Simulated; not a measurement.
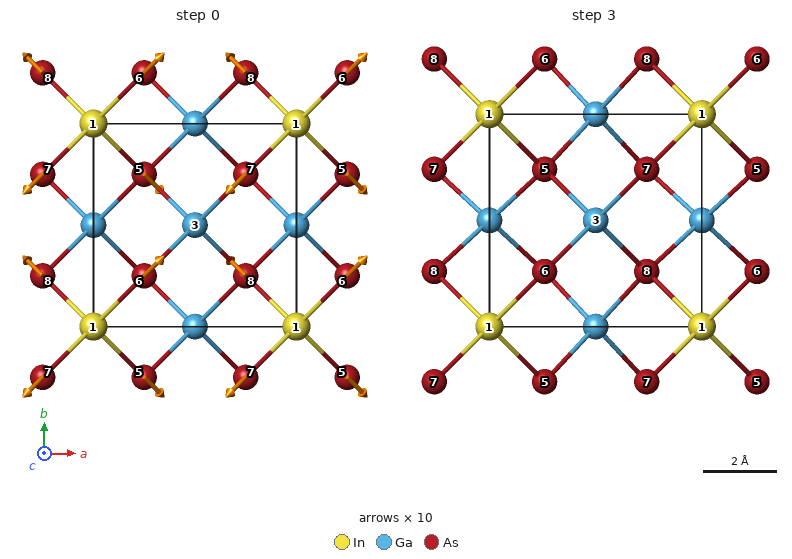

The structure of solid InGa₃As₄ (a generated structure, set up in P-43m) (coarse preliminary run) before (left) and after (right) a relaxation, at one scale. The orange arrows give the displacements (the part carried along by the change of the cell is left out), 10 times their true length.

Style: ball-and-stick. Shown: the cell of the calculation, along the c axis.

Computed with DFT PBE, scalar-relativistic, plane waves, PAW.

Input
```yaml
crystal:
  lattice:
    - [5.6108227, 0.0, 0.0]
    - [0.0, 5.6108227, 0.0]
    - [0.0, 0.0, 5.6108227]
  atoms:
    - { symbol: In, position: [0.0, 0.0, 0.0] }
    - { symbol: Ga, position: [0.5, 0.0, 0.5] }
    - { symbol: Ga, position: [0.5, 0.5, 0.0] }
    - { symbol: Ga, position: [0.0, 0.5, 0.5] }
    - { symbol: As, position: [0.25, 0.75, 0.75] }
    - { symbol: As, position: [0.25, 0.25, 0.25] }
    - { symbol: As, position: [0.75, 0.75, 0.25] }
    - { symbol: As, position: [0.75, 0.25, 0.75] }
basis:
  ecutwfc: 420
kpoints:
  mp_grid: { grid: [4, 4, 4] }
hamiltonian:
  xc: pbe
scf:
  occupations: { method: gaussian, width: 0.1 }
  lower_state_search: "off"
output:
  forces: true
  stress: true
  eigenvalues: true
relax:
  adjacent_minimum: "off"
  f_tol: 0.04
  max_steps: 70
  cell: { stress_tol: 0.4 }
```

Run as
```bash
dft run input.yaml --threads 1 --pin off --max-ram 2560MiB --backend cpu --events-out ev --progress --plain --runs-dir out
```

**Describe what moved and what it gained.**

The energy falls by 126 meV per atom in 2 accepted moves (3 points after the start). Largest force component: 1 eV/Å at the start, 0.023 eV/Å at the end. The pressure goes from 10.82 to −0.28 GPa. At 1 point the geometry stayed and the basis and grid were re-selected for the new cell (energy shift of 0.8 meV per atom at most each time). The largest moves relative to the cell, 0.098 Å, are those of As5, As6, As7 and As8. As5 goes along [1 −1 −1]. Ga and In stay in place. Cell: a = b = c 5.611 → 5.870 Å (+4.6 %). Volume +14.5 %. Some distances before and after: In1–As5 2.430 → 2.640 Å, Ga2–As5 2.430 → 2.511 Å. Among the angles between lasting bonds that change: As5–Ga2–As7 109.5° → 105.3°, As5–Ga2–As6 109.5° → 111.6°, In1–As6–Ga2 109.5° → 107.4°. The space group stays P-43m (No. 215). Cost: 45 s on 1 thread of Intel(R) Xeon(R) Processor @ 2.70GHz (shared host), peak memory 0.5 GiB.
